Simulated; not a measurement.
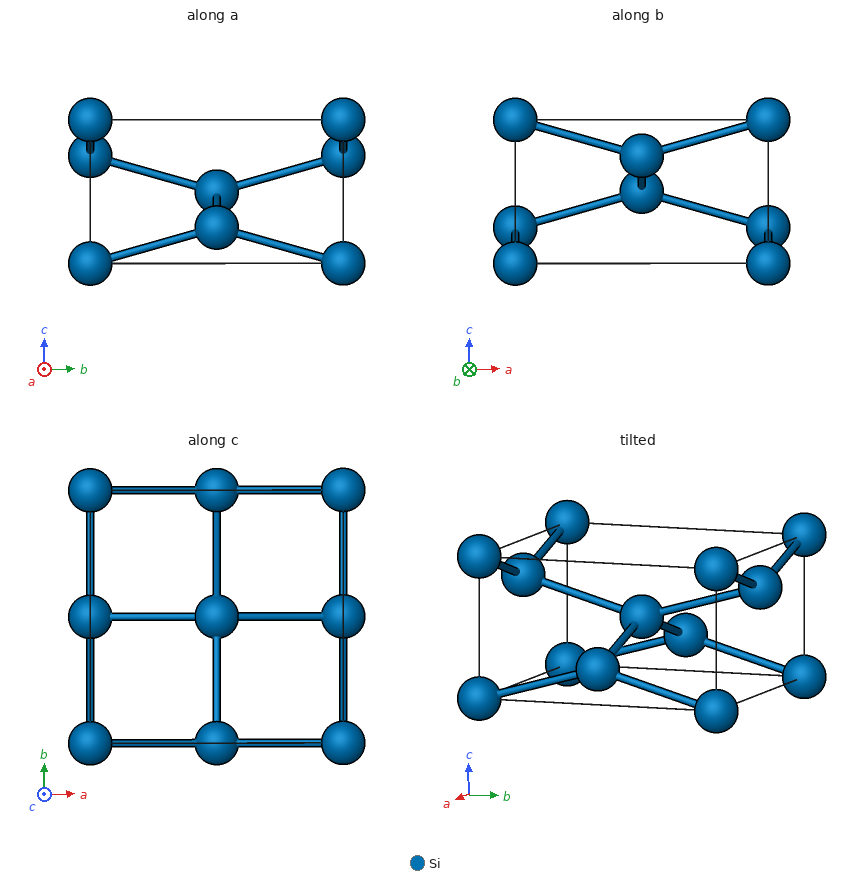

A ball-and-stick rendering, viewed along the a axis, along the b axis, along the c axis and slightly off an axis. Atoms at the boundary of the drawn cell (a repeat of the simulation cell) (the box) are drawn once for each face, edge or corner they touch.

Lattice parameters: a = 4.888 Å, b = 4.888 Å, c = 2.776 Å, α = 89.96°, β = 89.96°, γ = 89.90°. Put a along x and b in the xy plane.

### Express the structure as a POSCAR file.

```
Si
1.0
     4.888    0.000    0.000
     0.009    4.888    0.000
     0.002    0.002    2.776
Si
4
Direct
  0.0000 0.0000 0.0000
  0.0000 0.5000 0.2500
  0.5000 0.0000 0.7500
  0.5000 0.5000 0.5000
```

Origin of the cell: a structure type filled with this element by a generator (whether the element takes this form wasn't checked). Earlier steps of the study may have refined or changed the cell and positions. A calculation with the program used it as input.
